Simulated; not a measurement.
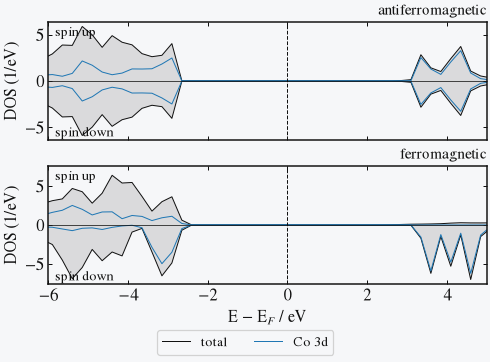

Spin-resolved densities of states of CoF₂, space group P4_2/mnm (No. 136), 6 atoms in the cell, in two magnetic states on the same cell (spin down negative; each from its own Fermi level). Computed with an electronic-structure code: DFT with r2SCAN, PAW plane waves, Ueff = 4.96 eV on Co d, spin-polarised, 5×5×7 k mesh, Fermi-Dirac smearing of 0.1 eV.

How does the magnetic order change the electronic structure?

Answer. Antiferromagnetic: net moment 0.0 μB, local moments 5.9 μB in all, gap 5.11 eV; ferromagnetic: net moment 6.0 μB, local moments 6.0 μB in all, gap 4.86 eV.

Which of these states is lowest in energy?

Answer. The two lowest lie within 2 meV an atom, the antiferromagnetic one lower, which is too close to call at this level.

The structure was built from a prototype or by substitution, so it need not be a known phase.

Cost: of two timed runs behind this (inputs of 6 atoms), the shorter needed 45 s of wall time and the longer 55 s, on one thread (processor not recorded). The program was a development build.
